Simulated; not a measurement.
Ti3Al: density-of-states calculation (part 1 of 2)

The run: density-of-states calculation of Ti3Al (P1, 24 atoms in the cell). Method and program: DFT PBE, scalar-relativistic, plane waves, PAW, no spin polarisation.

The structure was made by swapping elements on the sites of another compound; it need not be a known phase. It belongs to a series of runs on one base structure; here: 2 Al and 2 Ti atoms exchanged at random in the cell repeated 3 times, relaxed. Figures and captions count atoms from 1; the log counts them from 0 in places.

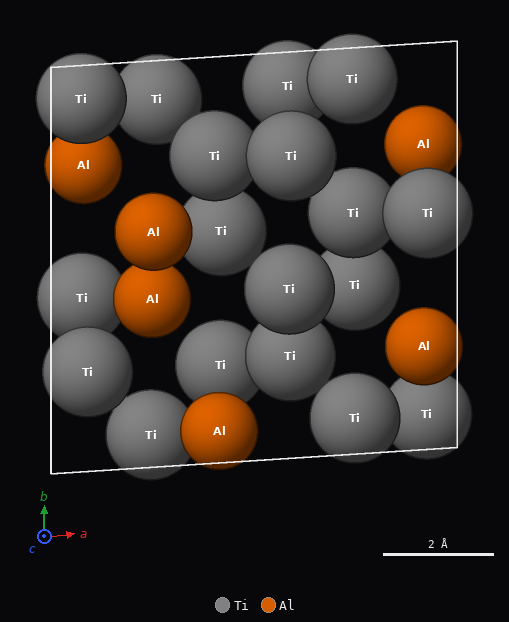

**Figure 1.** The input geometry (spheres-only view of the cell of the calculation, along the c axis).

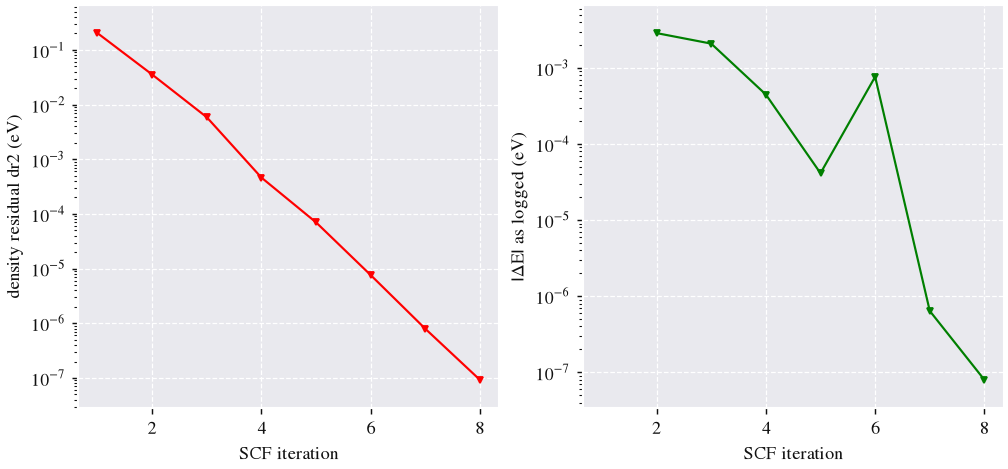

**Figure 2.** Convergence of the self-consistent field: density residual dr2 and size of the energy change against the SCF iteration. The residual falls at every step.

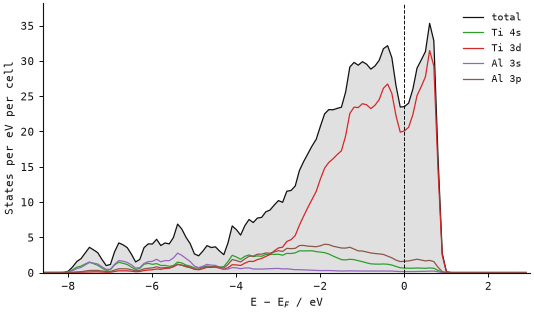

**Figure 3.** Density of states (projected on Löwdin-orthogonalised atomic shells), with energies from the Fermi level. There are states at the Fermi level: a metal at this level of theory.

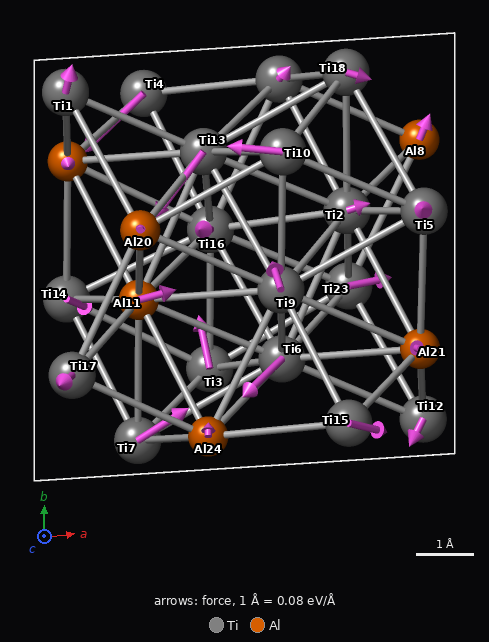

**Figure 4.** Forces on the atoms as pink arrows (ball-and-stick view of the cell of the calculation, along the c axis; atoms are numbered from 1 in the order of the input). The largest act on Ti4 (0.13 eV/Å); Ti13 (0.12 eV/Å); Ti6 (0.11 eV/Å); Ti7 (0.09 eV/Å), among others. The geometry is not a stationary point of this energy.

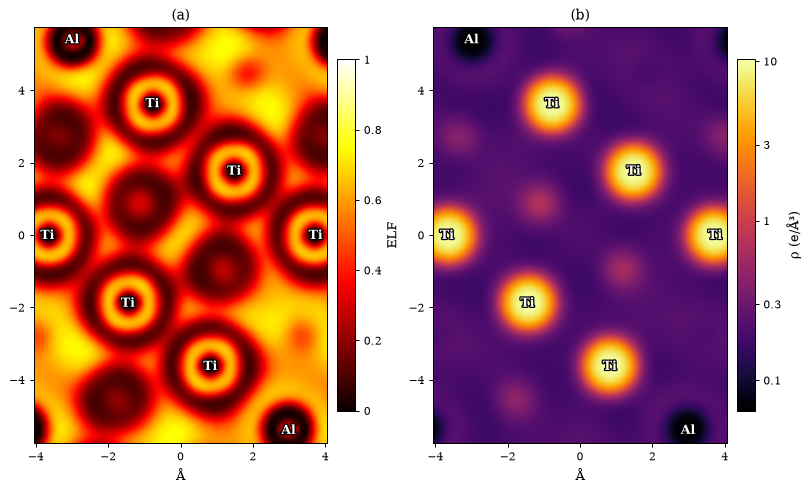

**Figure 5.** (a) electron localisation function; (b) valence pseudo-density on the (011̄) plane of the conventional cell. The section cuts through Ti and Al sites. Ti–Al (2.84 Å): ρ is about 0.2 e/Å³ halfway; the ELF is about 0.35 at the midpoint, which marks metallic bonding. Ti–Ti (2.87 Å): ρ is about 0.19 e/Å³ halfway; the ELF is about 0.20 at the midpoint (no shared electron pair). Away from the nuclei the density in this plane falls to 0.16 e/Å³ at its lowest.  The strong features right at Ti lie inside the PAW spheres (semicore, d or f shells) and say nothing about bonding. The plotted fields are those of the smooth pseudo-waves, so they aren't physical inside the PAW spheres.

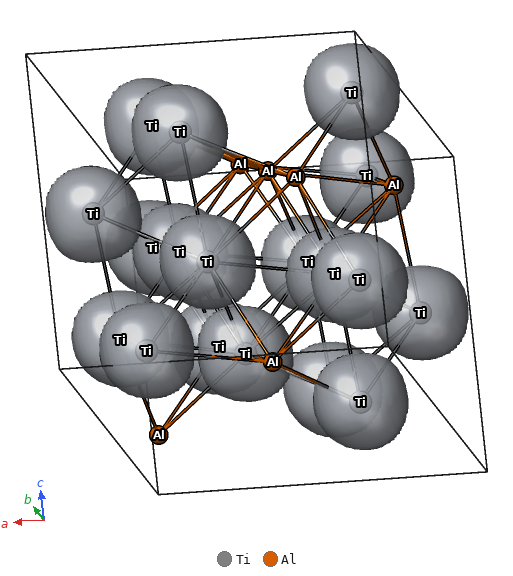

**Figure 6.** Isosurface of the valence pseudo-density at 0.3 e/Å³ (grey), seen at an oblique angle. Sticks mark near contacts. The outline is the cell set on symmetry axes. At this value the density breaks into separate islands; it holds about 75 % of the electrons treated as valence (semicore included). It is pinched off along the Ti–Ti (2.79 Å), Ti–Al (2.79 Å), Al–Al (2.82 Å) and Ti–Ti (2.83 Å) contacts. On the grid the lowest density along these lines, outside the cores, is 0.21 e/Å³ (Ti–Ti, 2.79 Å), 0.21 e/Å³ (Ti–Al, 2.79 Å), 0.22 e/Å³ (Al–Al, 2.82 Å) and 0.2 e/Å³ (Ti–Ti, 2.83 Å).

These pictures come from the run below.

Input file:
```yaml
crystal:
  lattice:
    - [-5.805687, -0.079406, -4.659028]
    - [2.941441, 5.005904, -4.621721]
    - [2.847057, -5.001238, -4.67508]
  atoms:
    - { symbol: Ti, position: [0.0745113257, 0.9188464903, 0.7535086274] }
    - { symbol: Ti, position: [0.7439319743, 0.5945563913, 0.4137675516] }
    - { symbol: Ti, position: [0.4173808593, 0.240224243, 0.0908536357] }
    - { symbol: Ti, position: [0.2607280454, 0.9043696064, 0.0880458843] }
    - { symbol: Ti, position: [0.9271480035, 0.5811307956, 0.7480746754] }
    - { symbol: Ti, position: [0.58922237, 0.2518447333, 0.4177212042] }
    - { symbol: Ti, position: [0.2462464713, 0.0801838223, 0.4209659368] }
    - { symbol: Al, position: [0.9158452327, 0.7516684301, 0.0844254182] }
    - { symbol: Ti, position: [0.58676039, 0.4165470891, 0.7538943747] }
    - { symbol: Ti, position: [0.5913268589, 0.7441454493, 0.9157568744] }
    - { symbol: Al, position: [0.248615591, 0.4142874805, 0.5860296844] }
    - { symbol: Ti, position: [0.9249124096, 0.0869216567, 0.2467021983] }
    - { symbol: Ti, position: [0.4026592508, 0.7568099778, 0.5906748408] }
    - { symbol: Ti, position: [0.0770732774, 0.4275741839, 0.247788722] }
    - { symbol: Ti, position: [0.7480487906, 0.0887050563, 0.912094773] }
    - { symbol: Ti, position: [0.4193858107, 0.5708534504, 0.2542238914] }
    - { symbol: Ti, position: [0.0902541281, 0.2451976755, 0.9085194217] }
    - { symbol: Ti, position: [0.7414308731, 0.9232825378, 0.5806097136] }
    - { symbol: Ti, position: [0.5823300149, 0.9174749293, 0.2522904546] }
    - { symbol: Al, position: [0.2521696105, 0.5794488939, 0.9190322489] }
    - { symbol: Al, position: [0.9178716617, 0.254324246, 0.5802907342] }
    - { symbol: Al, position: [0.0797278592, 0.7546965883, 0.4173531899] }
    - { symbol: Ti, position: [0.7479521771, 0.4150448671, 0.0865741581] }
    - { symbol: Al, position: [0.4138791141, 0.0787279041, 0.7550489631] }
basis:
  ecutwfc: 420
kpoints:
  mp_grid: { grid: [5, 5, 5] }
hamiltonian:
  xc: pbe
scf:
  occupations: { method: gaussian, width: 0.1 }
  n_extra_bands: 12
output:
  forces: true
  stress: true
  eigenvalues: true
  populations: true
  dos:
    method: { smearing: { sigma: 0.1, scheme: gaussian } }
    projected: true
    de: 0.02
  write_density: true
  write_potential: true
  elf: true
  volumetric_format: npy
```

Run as:
```bash
dft run input.yaml --threads 4 --pin off --max-ram 9216MiB --backend cpu --events-out ev --progress --plain --runs-dir out
```

Output:
```
scf.n_extra_bands = 12 over 117 filled bands (N_el = 234.0): the run solves 129 bands
Engine: dft, aarch64-unknown-linux-gnu
Pseudopotentials: kind: paw
Pseudopotential: Ti, paw, valence charge 12, recommended cutoff 420 eV (normal), Ti.paw
Pseudopotential: Al, paw, valence charge 3, recommended cutoff 420 eV (normal), Al.paw
Functional definition: PBE
  parameter kappa = 0.804
  parameter beta = 0.06672455060314922
  exchange = pbe_x(kappa = kappa, mu = beta*pi^2/3)
  correlation = pbe_c(beta = beta)
Crystal: 24 atoms, lattice volume = 404.957 Å³
Basis set: ecut = 420 eV, 7941 PW (Γ), exchange–correlation on 100×100×100 points (8 copies of the dense FFT grid, shifted against one another)
Bands: 129, of which v1, the nominal top of the filled ones, is band 117 counted from 1 (116 counted from 0)
Symmetry: 1 space group operations
Space group: P1 (ITA 1), of the structure as read, at distance tolerance 7.4e-5 Å
k-points: 63 of 125 (time reversal used)
Non-local potential: Ti, projectors of the file, l = 0: 3, l = 1: 2, l = 2: 3, l = 3: 1
Non-local potential: Al, projectors of the file, l = 0: 2, l = 1: 2, l = 2: 1
PAW form: soft (Blöchl's): semilocal exchange-correlation on the pseudo side does not see the compensation charge
PAW one-centre angular grid: Ti, 590 points (default); XC on 64 Gauss nodes
PAW one-centre angular grid: Al, 110 points (default); XC on 64 Gauss nodes
Initial density: superposition of atomic densities (neutral atoms: chi_scale 0, normalization atom), corrected by the library's trained network
Initial wavefunctions: pseudopotential atomic-orbital guess
Functional: x = pbe(κ = 0.804, μ = 0.2195149727645171), c = pbe(β = 0.06672455060314922)
SCF iter   1: F=—  HF=-48224.006394 eV  |F-HF|=—  |Δ(HF+E_count)|=         —  Δρ=5.76e-3  dr2=2.03e-1  ethr=1.77e-3  ⟨swp⟩=6.4  Hψ=34347  notcnv=0
preconditioner: auto → Kerker (q_TF=auto, 2.490 Å⁻¹)  [metal: Δε(μ)=0.004 eV  Ē_g=2.562 eV  σ=0.100 eV  W_gap=0.02  n_scr=94 (ndim 8)  ℏωp=17.5 eV  f_vac=0.000  D(μ)=23.17/eV (n_scr^D=226)]
SCF iter   2: F=—  HF=-48224.003539 eV  |F-HF|=—  |Δ(HF+E_count)|=   2.86e-3  Δρ=3.03e-3  dr2=3.55e-2  ethr=8.68e-5  ⟨swp⟩=1.8  Hψ=10132  notcnv=0
SCF iter   3: F=—  HF=-48224.001457 eV  |F-HF|=—  |Δ(HF+E_count)|=   2.08e-3  Δρ=1.01e-3  dr2=5.88e-3  ethr=1.52e-5  ⟨swp⟩=2.0  Hψ=10134  notcnv=0
SCF iter   4: F=—  HF=-48224.001011 eV  |F-HF|=—  |Δ(HF+E_count)|=   4.46e-4  Δρ=2.81e-4  dr2=4.63e-4  ethr=2.51e-6  ⟨swp⟩=2.0  Hψ=10698  notcnv=0
SCF iter   5: F=—  HF=-48224.000970 eV  |F-HF|=—  |Δ(HF+E_count)|=   4.13e-5  Δρ=1.02e-4  dr2=7.02e-5  ethr=1.98e-7  ⟨swp⟩=2.0  Hψ=10856  notcnv=0
SCF iter   6: F=—  HF=-48224.000206 eV  |F-HF|=—  |Δ(HF+E_count)|=   7.64e-4  Δρ=3.44e-5  dr2=7.63e-6  ethr=3.00e-8  ⟨swp⟩=2.0  Hψ=10204  notcnv=0
SCF iter   7: F=—  HF=-48224.000205 eV  |F-HF|=—  |Δ(HF+E_count)|=   6.40e-7  Δρ=1.13e-5  dr2=7.94e-7  ethr=3.26e-9  ⟨swp⟩=2.0  Hψ=10504  notcnv=0
SCF iter   8: F=-48224.000205 eV  HF=-48224.000205 eV  |F-HF|=7.12e-8  |Δ(HF+E_count)|=   7.96e-8  Δρ=3.78e-6  dr2=9.23e-8  ethr=4.27e-11  ⟨swp⟩=11.0  Hψ=48532  notcnv=0
SCF 1 converged in 8 iterations: F = -48224.000205 eV  dr2 = 9.23e-8
  Residual-converged pass: ⟨swp⟩=1.0  Hψ=8380  notcnv=0  max |occ|·‖R‖ = 7.1e-9 eV (tolerance 1.0e-8 eV)  dr2=9.23e-8  dr2_onsite=6.37e-9  max |Δocc| = 3.4e-11
  greatest PAW one-centre occupation: 0.999 electrons in one spin orbital (limit 2), on the Ti atom at site 18 (counted from 0), in its partial waves of l = 0
SCF converged after 8 iterations
Free energy (F): -48224.000205 eV
Harris-Foulkes:  -48224.000205 eV  (|F-HF|=7.12e-8)
Internal energy: -48223.882652 eV  (E = F + TS)
E sigma→0 (E₀):  -48223.941429 eV
Entropy (-TS):   -0.117553 eV (-4.898 meV/atom)
Fermi energy:    12.074734 eV
--- Per-component energies (eV) ---
  E_band       = -2953.128395
  E_kinetic    = 5044.073700
  E_local      = -17790.739509  (includes V_loc(G=0)·N_el)
  E_nonlocal   = 209.567854
  E_hartree    = 7528.113326
  E_xc         = -1995.435554
  E_vxc        = -2372.108543  (∫ρ·V_xc dr)
  E_paw        = -21662.904898  (= ΣΔE_a)
  E_vpaw       = -3100.161394  (= ΣTr[D̂ρ^β])
  E_aug_tail   = 0.002111  (compensation charges beyond the density's cutoff)
  E_ewald      = -19556.559682
  E_smearing   = -0.117553  (= −TS)
  E_closure    = 0.000000  (closes the sum)
  Σ components = -48224.000205   (vs F -48224.000205, Δ=0.00e0)
--- Forces (eV/Å), atoms counted from 1 ---
  atom   1  Ti     0.01599652     0.01253651    -0.04335749
  atom   2  Ti    -0.02237140     0.00490426    -0.02656319
  atom   3  Ti     0.03279383     0.06981204    -0.02128357
  atom   4  Ti     0.03043370    -0.03950289     0.11634972
  atom   5  Ti     0.01704065    -0.02101409    -0.02308235
  atom   6  Ti     0.05606612    -0.09045974     0.01371428
  atom   7  Ti    -0.03362117     0.01540639    -0.08198642
  atom   8  Al     0.00218972     0.02459225    -0.03187631
  atom   9  Ti     0.00619872     0.06342686     0.01537640
  atom  10  Ti     0.07050932     0.00454507     0.03714704
  atom  11  Al    -0.04422804     0.01882004    -0.02899083
  atom  12  Ti     0.00770624    -0.03821436     0.02429865
  atom  13  Ti     0.01777928    -0.05773871     0.10244026
  atom  14  Ti    -0.05834408     0.02721590     0.02493410
  atom  15  Ti    -0.07409399     0.03199170     0.01680341
  atom  16  Ti     0.03455273    -0.03761020    -0.02591106
  atom  17  Ti     0.02963399    -0.04563463    -0.01401765
  atom  18  Ti    -0.03518803    -0.00689164    -0.01312856
  atom  19  Ti     0.00003392     0.00129682    -0.03056450
  atom  20  Al    -0.00250970     0.01011126     0.00242078
  atom  21  Al     0.00244716     0.01827054     0.01944743
  atom  22  Al     0.00414611    -0.02019213    -0.00921048
  atom  23  Ti    -0.06027935     0.03244803    -0.01788048
  atom  24  Al     0.00311099     0.02186394    -0.00505059
  max |Σ_I F_I| component: 2.86e-5 eV/Å
```

Timing: the PBE single point behind this (24 atoms in its input) took 4.1 min of wall time on 4 threads of Arm Neoverse V1, with a peak memory of 3 GiB. The host was shared with other jobs. The program was a development build.
